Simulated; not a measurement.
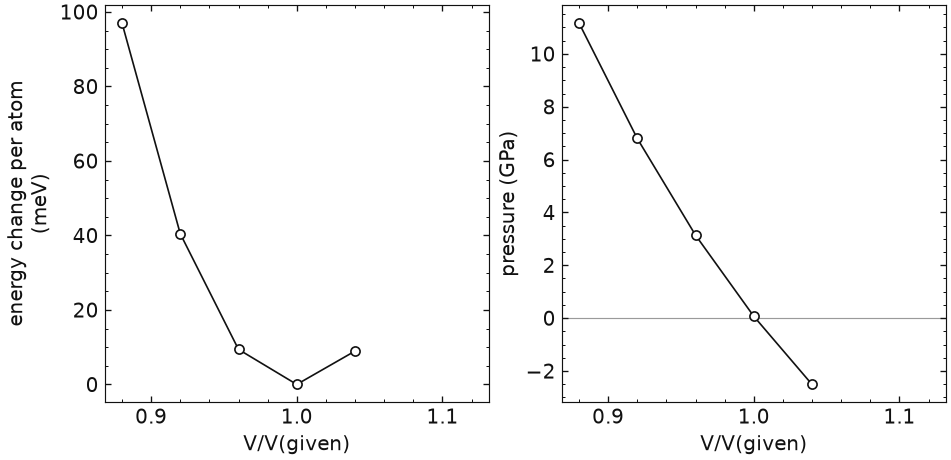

The picture above shows the energy change per atom and pressure against V/V(given) for Hf, space group Pm-3m (No. 221).

Structure:
```cif
data_structure
_symmetry_space_group_name_H-M 'P 1'
_symmetry_Int_Tables_number 1
_cell_length_a 2.9491
_cell_length_b 2.9491
_cell_length_c 2.9491
_cell_angle_alpha 90.000
_cell_angle_beta 90.000
_cell_angle_gamma 90.000
_cell_volume 25.65
loop_
_atom_site_label
_atom_site_type_symbol
_atom_site_fract_x
_atom_site_fract_y
_atom_site_fract_z
_atom_site_occupancy
Hf1 Hf 0.00000 0.00000 0.00000 1
```

Computed with an electronic-structure code: plane-wave DFT, scalar-relativistic PAW made under PBE with cores redone for the functional, no dispersion; the given relaxed cell is scaled uniformly, energy at zero smearing counts from the unscaled cell, pressure at the given Fermi-Dirac smearing is positive in compression. Level: RPBE, no spin polarisation.

- wave cutoff: 420 eV
- smearing width: 0.1 eV
- k mesh: 12×12×12

V(given) is 25.65 Å³/atom.

The points at V/V(given) 1.08 and 1.12 are left out of the plot. What values does the calculation give there?

| V/V(given) | energy change per atom (meV) | pressure (GPa) |
| --- | --- | --- |
| 1.08 | 33.32 | −4.66 |
| 1.12 | 70.49 | −6.45 |

Timing: 7 timed runs behind this (RPBE equation of state) needed 1.2 to 1.9 s of wall time each (median 1.4 s), on 2 threads of Intel Xeon Platinum 8259CL (Skylake/Cascade Lake). Launch command: `dft run input.yaml --threads 2 --pin off --max-ram 5120MiB --backend cpu --events-out ev --progress --plain --runs-dir out`. The hosts were shared, so the times are rough. The program was a development build.
